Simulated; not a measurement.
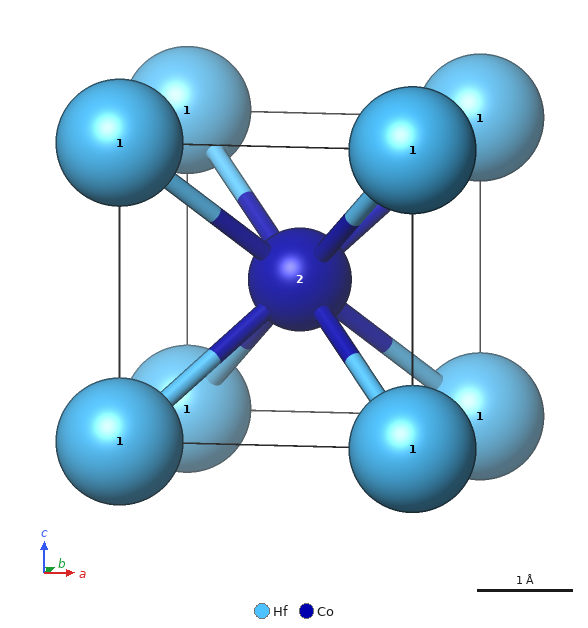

This is solid HfCo (built on the CsCl type). Style: ball-and-stick. Shown: the cell of the calculation, slightly off an axis.

Method: DFT PBE, scalar-relativistic, plane waves, PAW. Set-up: plane-wave cutoff 420 eV; k-point mesh 10 × 10 × 10; occupations gaussian; smearing width 0.05 eV; collinear spin.

Change: The cell is strained by +0.7 % along [2 1 −3], +0.2 % along [1 −2 0], −1.5 % along [2 1 2] (volume −0.6 %) and atoms are displaced by 0.14 Å relative to the cell: Co2 0.14 Å along [2 −1 −1], Hf1 0.14 Å along [−2 1 1]. No relaxation follows.

Input
```yaml
crystal:
  lattice:
    - [3.1517562167, -0.0087398627, -0.0305638647]
    - [-0.0087398627, 3.1672764607, -0.0139738679]
    - [-0.0305638647, -0.0139738679, 3.1578365119]
  atoms:
    - { symbol: Hf, position: [-0.0338627625, 0.0192490652, 0.0193782749] }
    - { symbol: Co, position: [0.5338627625, 0.4807509348, 0.4806217251], spin: 1.05 }
basis:
  ecutwfc: 420
  ecutrho_ratio: 4
kpoints:
  mp_grid: { grid: [10, 10, 10] }
hamiltonian:
  xc: pbe
scf:
  occupations: { method: gaussian, width: 0.05 }
output:
  forces: true
  stress: true
  eigenvalues: true
  populations: true
magnetization:
  spin_polarized: true
```

Launched with:
```bash
dft run input.yaml --threads 2 --pin off --max-ram 2662MiB --backend cpu --events-out ev --progress --plain --runs-dir out
```

Question: What is the effect?

Answer: Near-neighbour distances before and after: Co–Hf 2.741 → 2.485 to 3.018 Å. The space group (tolerance 0.01 Å) goes from Pm-3m (No. 221) to P1 (No. 1). Energy change: +88.3 meV per atom. The pressure goes from −0.1 to 3.9 GPa. The principal stresses (compression positive) are 6.1 GPa along [1 −2 −2], 3.3 GPa along [2 −1 2], 2.2 GPa along [2 2 −1]. The largest forces, 1.2 eV/Å, act on Hf1 and Co2; on Co2 it points along [−3 2 2]. The forces point straight back along the displacements (cosine −1.00). The absolute magnetisation per cell goes from 1.11 to 0.82 μB (net moment 0.81 and 0.64 μB).

Drawn alike, the variant:

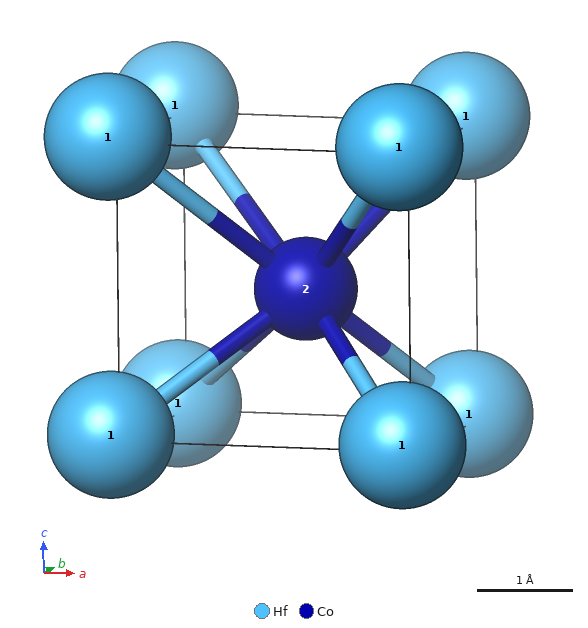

Of two timed runs behind this (PBE single point; inputs of 2 atoms), the shorter took 8 s of wall time and the longer 1.8 min, on 2 threads of Arm Neoverse V1. The hosts were shared, and the program was a development build.
